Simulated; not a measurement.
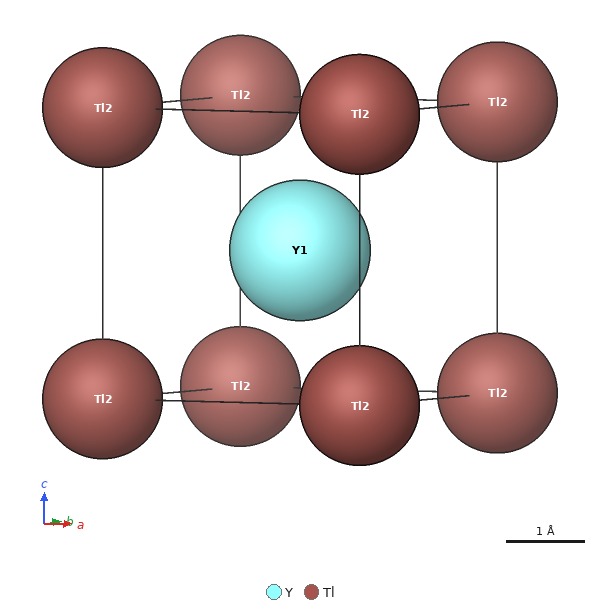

Fig. 1: The structure (spheres-only view of the cell of the calculation, seen at an oblique angle; atoms are numbered from 1 in the order of the input).

**Mending a band-structure calculation on YTl**

System: YTl (Pm-3m, 2 atoms in the cell).
Method of run A: DFT, PBEsol, all-electron LAPW, no spin polarisation.

Some settings of this run were made unusual or wrong on purpose. Text and figures count atoms from 1; the logs count them from 0 in places.

### Input, run A
```yaml
crystal:
  lattice:
    - [3.77760313, 0.0, 0.0]
    - [0.0, 3.77760313, 0.0]
    - [0.0, 0.0, 3.77760313]
  atoms:
    - { symbol: "Y", position: [0.5, 0.5, 0.5] }
    - { symbol: Tl, position: [0.0, 0.0, 0.0] }
kpoints:
  mp_grid: { grid: [10, 10, 10] }
  band_path:
    path:
      - [0.0, 0.0, 0.0]
      - [0.0, 0.5, 0.0]
      - [0.5, 0.5, 0.0]
      - [0.0, 0.0, 0.0]
      - [0.5, 0.5, 0.5]
      - [0.0, 0.5, 0.0]
      - [0.5, 0.5, 0.5]
      - [0.5, 0.5, 0.0]
    npoints: 14
scf:
  occupations: { method: methfessel_paxton, width: 1.0 }
  max_iter: 75
hamiltonian:
  xc: pbesol
  pseudopotentials: { kind: all_electron, lapw: { basis_error: 0.001 } }
output:
  forces: true
  stress: true
  eigenvalues: true
  populations: true
```

Launched with:
```bash
dft run input.yaml --threads 1 --pin off --max-ram 2048MiB --backend cpu --events-out ev --progress --plain --runs-dir out
```

Hardware: 1 thread of Arm Neoverse V1, 24 GiB of memory available, shared host.

### Output, shortened to warnings, some set-up lines, iterations and results (run A)
```
Basis set: ecut = 169.03971477495782 eV, 257 PW (Γ), exchange–correlation at level 2
Symmetry: 48 space group operations
k-points: 56 of 1000
Initial density: superposition of atomic densities (chi_scale 0.1, normalization cell, long waves kept (reshape's long-wave potential 0.00 eV rms))
[...]
SCF iter   1: F=—  HF=-642694.573898 eV  |F-HF|=—  |Δ(HF+E_count)|=         —  Δρ=8.69e-3  dr2=5.43e-2  ethr=8.75e-5  ⟨swp⟩=3.1  Hψ=14331  notcnv=0
SCF iter   2: F=—  HF=-642694.442424 eV  |F-HF|=—  |Δ(HF+E_count)|=   1.31e-1  S|Δr|=    0.00e0  Δρ=7.77e-3  dr2=8.08e-2  ethr=8.75e-5  ⟨swp⟩=2.0  Hψ=6779  notcnv=0
SCF iter   3: F=—  HF=-642694.420257 eV  |F-HF|=—  |Δ(HF+E_count)|=   2.22e-2  S|Δr|=    0.00e0  Δρ=5.53e-3  dr2=4.14e-2  ethr=8.75e-5  ⟨swp⟩=2.0  Hψ=6766  notcnv=0
SCF iter   4: F=—  HF=-642694.415660 eV  |F-HF|=—  |Δ(HF+E_count)|=   4.60e-3  S|Δr|=    0.00e0  Δρ=3.14e-3  dr2=1.52e-2  ethr=6.68e-5  ⟨swp⟩=2.0  Hψ=6197  notcnv=0
SCF iter   5: F=—  HF=-642694.413587 eV  |F-HF|=—  |Δ(HF+E_count)|=   2.07e-3  S|Δr|=    0.00e0  Δρ=9.29e-4  dr2=1.26e-3  ethr=2.03e-6  ⟨swp⟩=2.0  Hψ=11360  notcnv=0
SCF iter   6: F=—  HF=-642694.413016 eV  |F-HF|=—  |Δ(HF+E_count)|=   5.71e-4  S|Δr|=    0.00e0  Δρ=3.21e-4  dr2=5.65e-5  ethr=2.03e-6  ⟨swp⟩=2.0  Hψ=6777  notcnv=0
SCF iter   7: F=—  HF=-642694.413017 eV  |F-HF|=—  |Δ(HF+E_count)|=   7.52e-7  S|Δr|=    0.00e0  Δρ=1.44e-4  dr2=2.05e-5  ethr=9.11e-8  ⟨swp⟩=2.0  Hψ=6777  notcnv=0
SCF iter   8: F=—  HF=-642694.413016 eV  |F-HF|=—  |Δ(HF+E_count)|=   1.30e-6  S|Δr|=    0.00e0  Δρ=4.80e-5  dr2=2.07e-6  ethr=3.30e-8  ⟨swp⟩=2.0  Hψ=6777  notcnv=0
SCF iter   9: F=—  HF=-642694.413014 eV  |F-HF|=—  |Δ(HF+E_count)|=   1.29e-6  S|Δr|=    0.00e0  Δρ=1.68e-5  dr2=2.13e-7  ethr=3.34e-9  ⟨swp⟩=2.0  Hψ=6777  notcnv=0
SCF iter  10: F=-642694.413014 eV  HF=-642694.413014 eV  |F-HF|=8.50e-8  |Δ(HF+E_count)|=   2.33e-8  S|Δr|=    0.00e0  Δρ=1.01e-5  dr2=9.94e-8  ethr=3.44e-10  ⟨swp⟩=2.0  …
SCF 1 converged in 10 iterations: F = -642694.413014 eV  dr2 = 9.94e-8
NSCF: frozen V_eff on 99 k-points
SCF converged after 10 iterations
Stability not checked: this state was not tested for a lower state beside it, because cold or Methfessel-Paxton smearing, or corrected tetrahedra, fill the levels in a way that the test cannot read (fill_not_monotonic; see scf.lower_state_search)
Free energy (F): -642694.413014 eV
Harris-Foulkes:  -642694.413014 eV  (|F-HF|=8.50e-8)
Internal energy: -642694.430850 eV  (E = F + TS)
E sigma→0 (E₀):  -642694.417473 eV
Entropy (-TS):   0.017835 eV (8.918 meV/atom)
Fermi energy:    15.328582 eV
--- Per-component energies (eV) ---
  E_band       = -4783.790628
  E_kinetic    = 727247.147614
  E_xc         = -13139.033321
  E_electrostatic = -1356802.545143  (all electrons and nuclei)
  E_smearing   = 0.017835  (= −TS)
  E_closure    = 0.000000  (closes the sum)
  E_atoms      = -642685.942765  (free atoms, spherical and without spin; not in F)
  Σ components = -642694.413014   (vs F -642694.413014, Δ=0.00e0)
  Basis errors (estimates in eV, not in F): energy 2.1e-4 per atom: plane waves 1.9e-4 (9.9e-5 summed), levels above the bands 4.1e-45, relativity 1.4e-8, radial functions 2.0e-5, core shells 6.9e-8; eigenvalues (radial functions only) 3.2e-6; not estimated: angular momenta, meshes, grids; target …
--- Forces (eV/Å), atoms counted from 1 ---
  atom   1  Y     -0.00000000    -0.00000000     0.00000000
  atom   2  Tl    -0.00000000     0.00000000    -0.00000000
  max |Σ_I F_I| component: 1.86e-30 eV/Å
--- Stress (GPa, compression-positive) ---
       -1.792033       0.000000       0.000000
        0.000000      -1.792033      -0.000000
        0.000000      -0.000000      -1.792033
  P = ⅓ Tr σ = -1.7920 GPa (-17.920 kbar)
--- Löwdin populations: 2 sites ---
  site symbol       q [e]
     0      Y     38.4113
     1     Tl     81.5653
  spilling = 0.000195 (of n_electrons = 120.000000)
```

Question: What went wrong, and how is the input to be mended?

Answer: A setting was made wrong on purpose: a smearing of electronvolts (`scf.occupations`). So wide a smearing fills empty bands and washes out gaps and moments. The run converged all the same; its numbers are those of the faulty input and shouldn't be used.

A run of the same system that converges differs from this input as follows (lines with − go, lines with + come):
```diff
-  occupations: { method: methfessel_paxton, width: 1.0 }
-  max_iter: 75
+  occupations: { method: fermi_dirac, width: 0.05 }
```

### Output, shortened to warnings, some set-up lines, iterations and results (run B)
```
Basis set: ecut = 169.03971477495782 eV, 257 PW (Γ), exchange–correlation at level 2
Symmetry: 48 space group operations
k-points: 56 of 1000
Initial density: superposition of atomic densities (chi_scale 0.1, normalization cell, long waves kept (reshape's long-wave potential 0.00 eV rms))
[...]
SCF iter   1: F=—  HF=-642694.599244 eV  |F-HF|=—  |Δ(HF+E_count)|=         —  Δρ=8.81e-3  dr2=5.76e-2  ethr=9.27e-5  ⟨swp⟩=3.1  Hψ=13188  notcnv=0
SCF iter   2: F=—  HF=-642694.471663 eV  |F-HF|=—  |Δ(HF+E_count)|=   1.28e-1  Δρ=8.08e-3  dr2=8.83e-2  ethr=9.27e-5  ⟨swp⟩=2.2  Hψ=6704  notcnv=0
SCF iter   3: F=—  HF=-642694.448474 eV  |F-HF|=—  |Δ(HF+E_count)|=   2.32e-2  Δρ=5.77e-3  dr2=4.58e-2  ethr=9.27e-5  ⟨swp⟩=2.0  Hψ=6382  notcnv=0
SCF iter   4: F=—  HF=-642694.443118 eV  |F-HF|=—  |Δ(HF+E_count)|=   5.36e-3  Δρ=3.16e-3  dr2=1.57e-2  ethr=7.38e-5  ⟨swp⟩=2.0  Hψ=5832  notcnv=0
SCF iter   5: F=—  HF=-642694.441166 eV  |F-HF|=—  |Δ(HF+E_count)|=   1.95e-3  Δρ=9.13e-4  dr2=1.18e-3  ethr=1.90e-6  ⟨swp⟩=2.0  Hψ=10615  notcnv=0
SCF iter   6: F=—  HF=-642694.440518 eV  |F-HF|=—  |Δ(HF+E_count)|=   6.48e-4  Δρ=3.30e-4  dr2=6.24e-5  ethr=1.90e-6  ⟨swp⟩=2.0  Hψ=6406  notcnv=0
SCF iter   7: F=—  HF=-642694.440521 eV  |F-HF|=—  |Δ(HF+E_count)|=   2.41e-6  Δρ=1.54e-4  dr2=2.35e-5  ethr=1.01e-7  ⟨swp⟩=2.0  Hψ=6407  notcnv=0
SCF iter   8: F=—  HF=-642694.440519 eV  |F-HF|=—  |Δ(HF+E_count)|=   1.54e-6  Δρ=4.62e-5  dr2=1.39e-6  ethr=3.78e-8  ⟨swp⟩=2.0  Hψ=6406  notcnv=0
SCF iter   9: F=—  HF=-642694.440518 eV  |F-HF|=—  |Δ(HF+E_count)|=   1.21e-6  Δρ=1.75e-5  dr2=2.17e-7  ethr=2.24e-9  ⟨swp⟩=2.0  Hψ=6406  notcnv=0
SCF iter  10: F=-642694.440518 eV  HF=-642694.440518 eV  |F-HF|=7.99e-8  |Δ(HF+E_count)|=   3.89e-8  Δρ=9.30e-6  dr2=8.42e-8  ethr=3.51e-10  ⟨swp⟩=2.0  Hψ=6406  notcnv=0
SCF 1 converged in 10 iterations: F = -642694.440518 eV  dr2 = 8.42e-8
NSCF: frozen V_eff on 99 k-points
SCF converged after 10 iterations
Free energy (F): -642694.440518 eV
Harris-Foulkes:  -642694.440518 eV  (|F-HF|=7.99e-8)
Internal energy: -642694.427887 eV  (E = F + TS)
E sigma→0 (E₀):  -642694.434202 eV
Entropy (-TS):   -0.012631 eV (-6.315 meV/atom)
Fermi energy:    15.293756 eV
--- Per-component energies (eV) ---
  E_band       = -4783.442737
  E_kinetic    = 727247.112545
  E_xc         = -13139.051384
  E_electrostatic = -1356802.489048  (all electrons and nuclei)
  E_smearing   = -0.012631  (= −TS)
  E_closure    = 0.000000  (closes the sum)
  E_atoms      = -642685.942765  (free atoms, spherical and without spin; not in F)
  Σ components = -642694.440518   (vs F -642694.440518, Δ=0.00e0)
  Basis errors (estimates in eV, not in F): energy 2.1e-4 per atom: plane waves 1.9e-4 (9.9e-5 summed), levels above the bands 1.1e-67, relativity 1.4e-8, radial functions 2.2e-5, core shells 6.9e-8; eigenvalues (radial functions only) 1.2e-6; not estimated: angular momenta, meshes, grids; target …
--- Forces (eV/Å), atoms counted from 1 ---
  atom   1  Y     -0.00000000    -0.00000000     0.00000000
  atom   2  Tl    -0.00000000     0.00000000     0.00000000
  max |Σ_I F_I| component: 1.06e-30 eV/Å
--- Stress (GPa, compression-positive) ---
       -1.812736       0.000000       0.000000
        0.000000      -1.812736      -0.000000
        0.000000      -0.000000      -1.812736
  P = ⅓ Tr σ = -1.8127 GPa (-18.127 kbar)
--- Löwdin populations: 2 sites ---
  site symbol       q [e]
     0      Y     38.4073
     1     Tl     81.5691
  spilling = 0.000197 (of n_electrons = 120.000000)
```

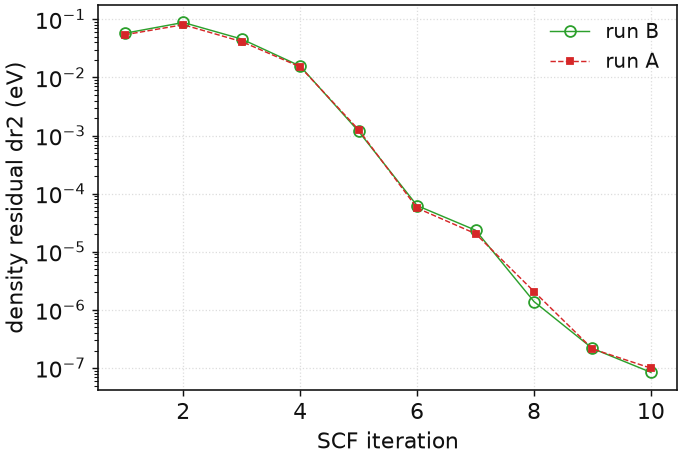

Fig. 2: Convergence of the two runs: density residual dr2 against the SCF iteration. Run B takes 10 iterations in all, and run A takes 10.

### The two runs side by side

| quantity | run A | run B |
| --- | --- | --- |
| outcome | converged | converged |
| free energy per atom (eV) | −321347.2065 | −321347.2203 |
| energy per atom, smearing taken to zero (eV) | −321347.2087 | −321347.2171 |
| pressure (GPa) | −1.79 | −1.81 |
| largest force (eV/Å) | 0.000 | 0.000 |
| SCF iterations | 10 | 10 |
| irreducible k-points | 56 | 56 |
| plane waves at Γ | 257 | 257 |
| wall time (shared host) | 37 s | 33 s |

The energy of run B (smearing taken to zero) is 8.4 meV per atom lower, which comes mainly from the change of smearing; a solver setting shouldn't move a converged energy. The number of SCF iterations is the same.

Notes on run B: Spin–orbit coupling is left out, which matters for Tl.
